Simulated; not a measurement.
# SiC: geometry relaxation

SiC (F-43m, 2 atoms in the cell), computed with DFT PBE, scalar-relativistic, plane waves, PAW, no spin polarisation.

The structure was made by a generator, so it may or may not be a known phase. Figures and captions count atoms from 1; the log counts them from 0 in places.

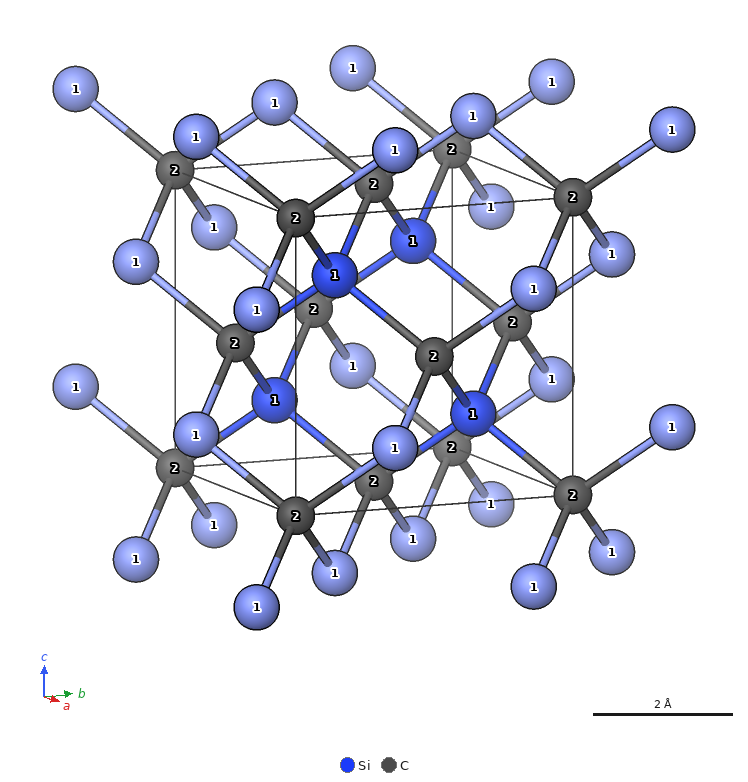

*The starting structure (ball-and-stick view of the cell 4 times as large as that of the calculation, set on its symmetry axes, seen slightly off an axis; neighbours outside the cell are drawn fainter; atoms are numbered from 1 in the order of the input). An atom can appear more than once, as a periodic image.*

Near neighbours in the periodic cell (some may lie outside the picture): Si has 4 C at 1.90 Å; C has 4 Si at 1.90 Å.

**Summary**

- outcome: converged
- space group (tolerance 0.01 Å): F-43m (216)
- electrons treated: 8
- free energy: −887.1601 eV
- Fermi energy: 9.981 eV
- gap on the k-point mesh: 1.37 eV
- pressure: 0.03 GPa
- final volume: 21.00 Å³
- largest force (length of the vector) at the end: under 0.001 eV/Å
- final cell: a = 3.097 Å, b = 3.097 Å, c = 3.097 Å, α = 60.00°, β = 60.00°, γ = 60.00°
- hardware: 1 thread of Arm Neoverse N1, 54 GiB of memory available, shared host
- wall time: 4.8 s
- peak memory: 0.27 GiB

**Input**
```yaml
crystal:
  lattice:
    - [0.0, 2.1897595588, 2.1897595588]
    - [2.1897595588, 0.0, 2.1897595588]
    - [2.1897595588, 2.1897595588, 0.0]
  atoms:
    - { symbol: Si, position: [0.75, 0.75, 0.75] }
    - { symbol: C, position: [0.0, 0.0, 0.0] }
basis:
  ecutwfc: 420
kpoints:
  mp_grid: { grid: [10, 10, 10] }
hamiltonian:
  xc: pbe
scf:
  occupations: { method: gaussian, width: 0.02 }
output:
  forces: true
  stress: true
  eigenvalues: true
relax:
  adjacent_minimum: "off"
  f_tol: 0.01
  max_steps: 80
  cell: { stress_tol: 0.05 }
```

Launched with:
```bash
dft run input.yaml --threads 1 --pin off --max-ram 2560MiB --backend cpu --events-out ev --progress --plain --runs-dir out
```

**The program's output**
```
Engine: dft, aarch64-unknown-linux-gnu
Pseudopotentials: kind: paw
Pseudopotential: Si, paw, valence charge 4, recommended cutoff 420 eV (normal), Si.paw
Pseudopotential: C, paw, valence charge 4, recommended cutoff 420 eV (normal), C.paw
Functional definition: PBE
  parameter kappa = 0.804
  parameter beta = 0.06672455060314922
  exchange = pbe_x(kappa = kappa, mu = beta*pi^2/3)
  correlation = pbe_c(beta = beta)
Crystal: 2 atoms, lattice volume = 21.000 Å³
Basis set: ecut = 420 eV, 411 PW (Γ), exchange–correlation on 48×48×48 points (8 copies of the dense FFT grid, shifted against one another)
Bands: 8, of which v1, the nominal top of the filled ones, is band 4 counted from 1 (3 counted from 0)
Symmetry: 24 space group operations
Space group: F-43m (ITA 216), of the structure as read, at distance tolerance 2.8e-5 Å
k-points: 47 of 1000 (time reversal used)
Non-local potential: Si, projectors of the file, l = 0: 2, l = 1: 2, l = 2: 2
Non-local potential: C, projectors of the file, l = 0: 2, l = 1: 2, l = 2: 1
PAW form: soft (Blöchl's): semilocal exchange-correlation on the pseudo side does not see the compensation charge
PAW one-centre angular grid: Si, 110 points (default); XC on 64 Gauss nodes
PAW one-centre angular grid: C, 110 points (default); XC on 64 Gauss nodes
Initial density: superposition of atomic densities (neutral atoms: chi_scale 0, normalization atom), corrected by the library's trained network
Initial wavefunctions: pseudopotential atomic-orbital guess
Functional: x = pbe(κ = 0.804, μ = 0.2195149727645171), c = pbe(β = 0.06672455060314922)
SCF iter   1: F=—  HF=-887.160173 eV  |F-HF|=—  |Δ(HF+E_count)|=         —  Δρ=2.39e-3  dr2=1.28e-3  ethr=1.77e-3  ⟨swp⟩=6.1  Hψ=3161  notcnv=0
preconditioner: auto → none  [insulator: Δε(μ)=1.348 eV  Ē_g=13.904 eV  σ=0.020 eV  W_gap=1.00  n_scr=0 (ndim 8)  ℏωp=22.9 eV  f_vac=0.000  D(μ)=0.00/eV (n_scr^D=0)  ε∞_Penn≈3.7]
SCF iter   2: F=—  HF=-887.160105 eV  |F-HF|=—  |Δ(HF+E_count)|=   6.75e-5  Δρ=8.91e-4  dr2=1.11e-4  ethr=1.60e-5  ⟨swp⟩=2.6  Hψ=1067  notcnv=0
SCF iter   3: F=—  HF=-887.160108 eV  |F-HF|=—  |Δ(HF+E_count)|=   2.84e-6  Δρ=3.64e-4  dr2=7.19e-6  ethr=1.39e-6  ⟨swp⟩=2.6  Hψ=556  notcnv=0
SCF iter   4: F=—  HF=-887.160137 eV  |F-HF|=—  |Δ(HF+E_count)|=   2.88e-5  Δρ=4.18e-5  dr2=3.22e-7  ethr=8.99e-8  ⟨swp⟩=2.2  Hψ=547  notcnv=0
iter 5 did not close the SCF: its close was put off for the readings that it lacked (scf_convergence_deferred on its scf_iter line)
SCF iter   5: F=-887.160137 eV  HF=-887.160137 eV  |F-HF|=2.02e-9  |Δ(HF+E_count)|=   1.70e-7  Δρ=3.03e-6  dr2=8.25e-10  ethr=4.02e-9  ⟨swp⟩=2.2  Hψ=557  notcnv=0
SCF iter   6: F=-887.160137 eV  HF=-887.160137 eV  |F-HF|=2.51e-11  |Δ(HF+E_count)|=   2.04e-9  Δρ=3.58e-7  dr2=1.70e-11  ethr=1.03e-11  ⟨swp⟩=1.6  Hψ=1130  notcnv=0
SCF 1 converged in 6 iterations: F = -887.160137 eV  dr2 = 1.70e-11
  greatest PAW one-centre occupation: 0.643 electrons in one spin orbital (limit 2), on the C atom at site 1 (counted from 0), in its partial waves of l = 0
relax step   1: F+E_penalty+E_count = -887.16013720 eV  Δ(F+E_penalty+E_count) = +0.000e0 eV  max|allowed force component| = 4.441e-16 eV/Å  Δτ_max = 0.0000 Å  P = +0.033 GPa  Ω = 21.000 Å³  (6 SCF iters, dr2 threshold 1.00e-7 eV, accepted)
Initial density: handed on by an earlier stage of this run
Initial wavefunctions: pseudopotential atomic-orbital guess (no wavefunctions were taken with the density)
iter 1 solved again at ethr=1.08e-7 eV; its pass at ethr=3.10e-3 eV (dr2=8.61e-6 eV) is discarded
SCF iter   1: F=—  HF=-887.160135 eV  |F-HF|=—  |Δ(HF+E_count)|=         —  Δρ=8.58e-7  dr2=8.49e-11  ethr=1.08e-7  ⟨swp⟩=3.0  Hψ=4196  notcnv=0
eigensolver tolerance schedule: the retry pair's looser diagonalisation over-reported the residual by 101424.42 of it (diagonalisation noise at an unbounded share of the residual, at the tolerance the schedule requests for it); recorded, not acted on — ethr = c·dr2/N_el stays at c = 1.0e-1
preconditioner: auto → none  [insulator: Δε(μ)=1.373 eV  Ē_g=13.911 eV  σ=0.020 eV  W_gap=1.00  n_scr=0 (ndim 8)  ℏωp=22.9 eV  f_vac=0.000  D(μ)=0.00/eV (n_scr^D=0)  ε∞_Penn≈3.7]
SCF iter   2: F=—  HF=-887.160137 eV  |F-HF|=—  |Δ(HF+E_count)|=   1.99e-6  Δρ=7.72e-7  dr2=1.06e-10  ethr=1.06e-12  ⟨swp⟩=3.1  Hψ=736  notcnv=0
SCF iter   3: F=—  HF=-887.160137 eV  |F-HF|=—  |Δ(HF+E_count)|=  1.92e-11  Δρ=4.24e-7  dr2=2.39e-11  ethr=1.06e-12  ⟨swp⟩=2.0  Hψ=489  notcnv=0
SCF iter   4: F=-887.160137 eV  HF=-887.160137 eV  |F-HF|=7.96e-13  |Δ(HF+E_count)|=  2.16e-12  Δρ=1.97e-7  dr2=5.01e-12  ethr=1.00e-12  ⟨swp⟩=5.0  Hψ=1288  notcnv=0
SCF 2 converged in 4 iterations: F = -887.160137 eV  dr2 = 5.01e-12
relax step   2: F+E_penalty+E_count = -887.16013720 eV  Δ(F+E_penalty+E_count) = -2.274e-12 eV  max|allowed force component| = 4.441e-16 eV/Å  Δτ_max = 0.0000 Å  P = +0.033 GPa  Ω = 21.000 Å³  stress off target by 3.33e-2 GPa  SCF on the basis re-selected at this cell (its energy is not comparable with the rows above)  (4 SCF iters)
```

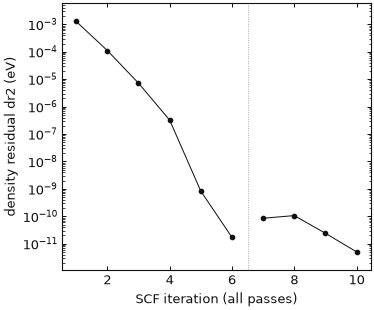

*Convergence of the self-consistent field: density residual dr2 against the SCF iteration. The dotted lines part the SCF passes of the relaxation: geometry steps, rejected trials and re-solves on a re-selected basis.*

The passes take 6 and 4 iterations.

```
basis re-selected at this cell: Δ(F+E_penalty+E_count) = -2.274e-12 eV, ΔP = +0.000 GPa vs the last step (what re-selecting the basis moved, of the pressure what is left beyond the Pulay correction that the steps carried, after the strain that the cell walked since its last selection, with what the two solves' SCF thresholds leave and, on support functions, any second-order correction that the steps lacked; it is no measure of the basis error at this ecutwfc). This SCF's stress stands 3.33e-2 GPa from its target on what of the cell is left free (relax.cell.stress_tol is 5.00e-2 GPa) and its largest allowed force component is 4.44e-16 eV/Å (relax.f_tol is 1.00e-2 eV/Å): within both
SCF converged after 4 iterations
Free energy (F): -887.160137 eV
Harris-Foulkes:  -887.160137 eV  (|F-HF|=7.96e-13)
Internal energy: -887.160137 eV  (E = F + TS)
E sigma→0 (E₀):  -887.160137 eV
Fermi energy:    9.981042 eV
--- Per-component energies (eV) ---
  E_band       = 27.520197
  E_kinetic    = 134.926121
  E_local      = -105.308971  (includes V_loc(G=0)·N_el)
  E_nonlocal   = 51.666031
  E_hartree    = 32.202883
  E_xc         = -105.239633
  E_vxc        = -109.026642  (∫ρ·V_xc dr)
  E_paw        = -612.022108  (= ΣΔE_a)
  E_vpaw       = -9.142110  (= ΣTr[D̂ρ^β])
  E_aug_tail   = 0.000011  (compensation charges beyond the density's cutoff)
  E_ewald      = -283.384472
  E_smearing   = -0.000000  (= −TS)
  E_closure    = 0.000000  (closes the sum)
  Σ components = -887.160137   (vs F -887.160137, Δ=0.00e0)
--- Forces (eV/Å), atoms counted from 1 ---
  atom   1  Si     0.00000000    -0.00000000     0.00000000
  atom   2  C     -0.00000000     0.00000000     0.00000000
  max |Σ_I F_I| component: 7.40e-17 eV/Å
--- Stress (GPa, compression-positive) ---
        0.033259       0.000000       0.000000
        0.000000       0.033259       0.000000
       -0.000000       0.000000       0.033259
  P = ⅓ Tr σ = 0.0333 GPa (0.333 kbar)
--- Band table (eV; the first three rows and the last of 47) ---
  k-point 0: bands = ["-5.9936", "9.2947", "9.2947", "9.2947", "15.3362", "16.5025", "16.5025", "16.5025"]
  k-point 1: bands = ["-5.8005", "8.2878", "9.1615", "9.1615", "15.6242", "16.7431", "16.7431", "16.7526"]
  k-point 2: bands = ["-5.2300", "6.1820", "8.8555", "8.8555", "15.3607", "17.1044", "17.1044", "17.9314"]
  k-point 46: bands = ["-0.8442", "2.1852", "4.5609", "4.7780", "13.9598", "17.2519", "19.1976", "20.3651"]
--- Relaxed structure (1 steps of the walk, 1 accepted, 1 SCFs on fresh bases) ---
  F+E_penalty+E_count = -887.16013720 eV   max|allowed force component| = 4.441e-16 eV/Å   (the final SCF, on the basis selected at the relaxed cell)
  cell:  # Å, volume = 21.0000 Å³
    - [0.0, 2.1897595588, 2.1897595588]
    - [2.1897595588, 0.0, 2.1897595588]
    - [2.1897595588, 2.1897595588, 0.0]
  atoms:
    - { symbol: Si, position: [0.7499999999999999, 0.7499999999999999, 0.7499999999999999] }
    - { symbol: C, position: [0.0, 0.0, 0.0] }
```

**Trajectory as extended XYZ (Å, eV, eV/Å), 2 frames, from step=1 to step=2**
```
2
Lattice="0.0000 2.1898 2.1898 2.1898 0.0000 2.1898 2.1898 2.1898 0.0000" Properties=species:S:1:pos:R:3:forces:R:3 step=1 energy=-887.16014 pressure_GPa=0.03
Si    3.2846    3.2846    3.2846    0.0000   0.0000   0.0000
C     0.0000    0.0000    0.0000    0.0000   0.0000   0.0000
2
Lattice="0.0000 2.1898 2.1898 2.1898 0.0000 2.1898 2.1898 2.1898 0.0000" Properties=species:S:1:pos:R:3:forces:R:3 step=2 energy=-887.16014 pressure_GPa=0.03
Si    3.2846    3.2846    3.2846    0.0000   0.0000   0.0000
C     0.0000    0.0000    0.0000    0.0000   0.0000   0.0000
```

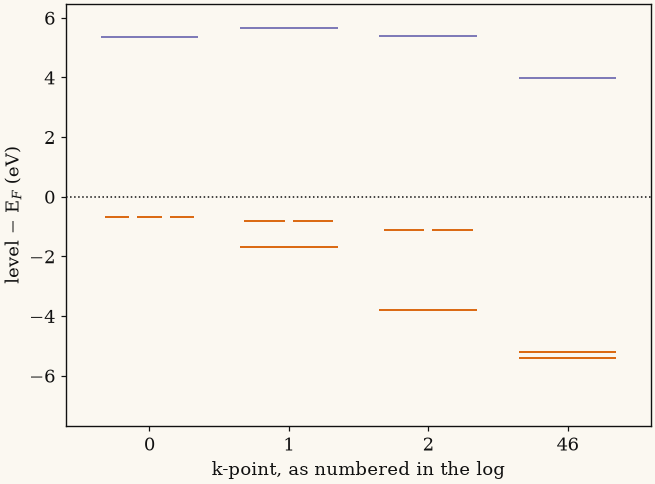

*Kohn–Sham levels near the Fermi level (dotted) at the few k-points that the log prints; levels within 0.02 eV of each other stand side by side.*

Among these points the highest filled and lowest empty levels are 4.67 eV apart; the gap on the full mesh, 1.37 eV, has an edge at a point that isn't printed.
